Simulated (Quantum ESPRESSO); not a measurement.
**Energy of Si along an even scaling of the cell**

System: Si (P6/mmm, 2 atoms in the cell).
Method: Kohn-Sham DFT of a periodic cell, PBE, SSSP 1.3 efficiency PBE, no spin polarisation (Quantum ESPRESSO 7.5).

The 7 runs differ only in the geometry, by an even scaling of the cell at fixed fractional positions. The structure was built on a prototype by a generator; it need not be a known phase.

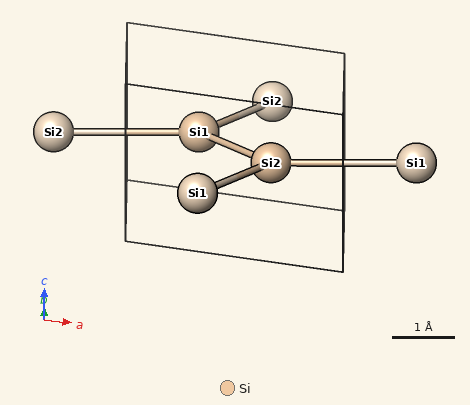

Figure 1. The structure of run 4 (ball-and-stick view of the cell of the calculation, seen at an oblique angle; neighbours outside the cell are drawn fainter; atoms are numbered from 1 in the order of the input).

## The input of run 4
```
&CONTROL
  calculation = 'scf'
  prefix = 'pwscf'
  outdir = './tmp'
  pseudo_dir = './pseudo'
  tprnfor = .true.
  tstress = .true.
  disk_io = 'low'
/
&SYSTEM
  ibrav = 0
  nat = 2
  ntyp = 1
  ecutwfc = 55
  ecutrho = 440
  nbnd = 9
  occupations = 'smearing'
  smearing = 'fd'
  degauss = 0.00367493
/
&ELECTRONS
  conv_thr = 4d-10
  electron_maxstep = 120
  mixing_beta = 0.5
/
ATOMIC_SPECIES
Si    28.0850 Si.pbe-n-rrkjus_psl.1.0.0.UPF
CELL_PARAMETERS angstrom
   4.1209500000    0.0000000000    0.0000000000
  -2.0604700000    3.5688500000    0.0000000000
   0.0000000000    0.0000000000    2.6547900000
ATOMIC_POSITIONS crystal
Si     0.3333300000    0.6666700000    0.5000000000
Si     0.6666700000    0.3333300000    0.5000000000
K_POINTS automatic
8 8 10 0 0 0
```

## File pp_density.in of run 4
```
&INPUTPP
  prefix = 'pwscf'
  outdir = './tmp'
  filplot = 'density.dat'
  plot_num = 0
/
&PLOT
  nfile = 1
  filepp(1) = 'density.dat'
  iflag = 3
  output_format = 6
  fileout = 'density.cube'
/
```

## File pp_potential.in of run 4
```
&INPUTPP
  prefix = 'pwscf'
  outdir = './tmp'
  filplot = 'potential.dat'
  plot_num = 11
/
&PLOT
  nfile = 1
  filepp(1) = 'potential.dat'
  iflag = 3
  output_format = 6
  fileout = 'potential.cube'
/
```

Command:
```bash
OMP_NUM_THREADS=1 pw.x -in pw.in > pw.out
OMP_NUM_THREADS=1 pp.x -in pp_density.in > pp_density.out
OMP_NUM_THREADS=1 pp.x -in pp_potential.in > pp_potential.out
```

Lattice vectors (Å) and fractional positions of run 4:
```
   4.120950    0.000000    0.000000
  -2.060470    3.568850    0.000000
   0.000000    0.000000    2.654790
Si  0.333330  0.666670  0.500000
Si  0.666670  0.333330  0.500000
```

Run 3 has the same physical settings and fractional positions; its lattice vectors (Å) are:
```
   4.093292    0.000000    0.000000
  -2.046641    3.544897    0.000000
   0.000000    0.000000    2.636972
```

## Results, with one run withheld

```tsv
run	volume per atom (Å³)	free energy per atom, from the lowest run given (meV)	pressure (GPa)
1	18.351	20.37	5.86
2	18.741	8.76	3.70
3	19.132	?	?
4	19.522	0.00	0.01
5	19.913	1.91	−1.56
6	20.303	7.46	−2.97
7	20.693	16.24	−4.21
```

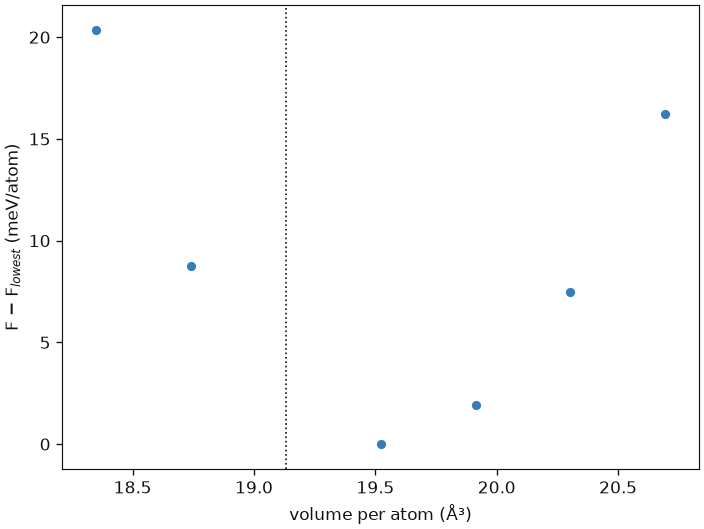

Figure 2. Free energy per atom of the runs given; the dotted line marks run 3.

Estimate the energy of run 3 from the others.

A cubic polynomial in V^(−2/3) (the Birch–Murnaghan form), fitted to the 6 runs given, misses them by at most 0.01 meV per atom. With x = V^(−2/3) − 0.13776 Å⁻², it reads F = 0.014472 − 178.77 x + 5.9588e+05 x² + 7.3785e+05 x³ (meV per atom). At run 3 it gives 2.13 meV per atom, and the run itself gives 2.13. The slope of the fit gives a pressure −dF/dV of 1.76 GPa there, and the run prints 1.76 GPa. The fit has its minimum at 19.526 Å³ per atom, where V d²F/dV² gives 82.7 GPa. Cell shape and fractional positions are held, so this is the stiffness under even scaling; the relaxed bulk modulus wasn't computed.

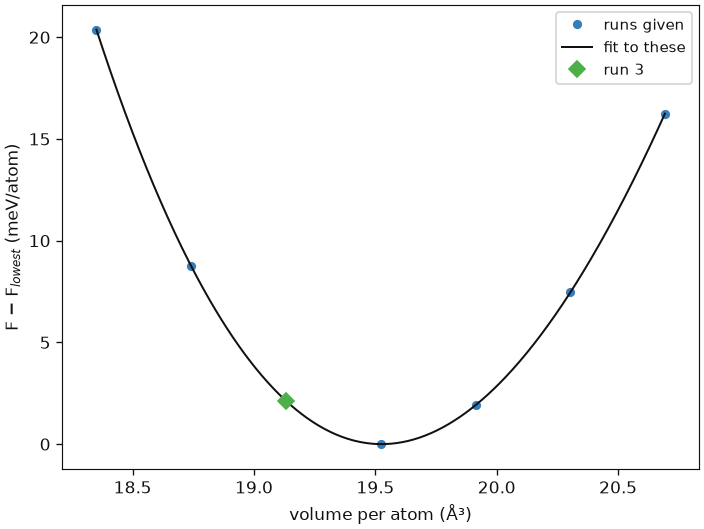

Figure 3. The fit and the withheld run.

## Some lines of the output (run 3)
```
[...]
     unit-cell volume          =     258.2132 (a.u.)^3
     number of k points=   204  Fermi-Dirac smearing, width (Ry)=  0.0037
     total energy              =     -22.78403905 Ry
     total energy              =     -22.78362554 Ry
     total energy              =     -22.78386740 Ry
     total energy              =     -22.78388496 Ry
     total energy              =     -22.78388525 Ry
     total energy              =     -22.78388527 Ry
     the Fermi energy is     6.7774 ev
!    total energy              =     -22.78388527 Ry
     The total energy is F=E-TS. E is the sum of the following terms:
     Computing stress (Cartesian axis) and pressure
          total   stress  (Ry/bohr**3)                   (kbar)     P=       17.61
```

Cost: 7 timed runs behind this (PBE single point; inputs of 2 atoms) took 25 to 27 s of wall time each (median 26 s), on one thread of Intel Xeon 6975P-C (Granite Rapids). The hosts were shared, so the times are rough.
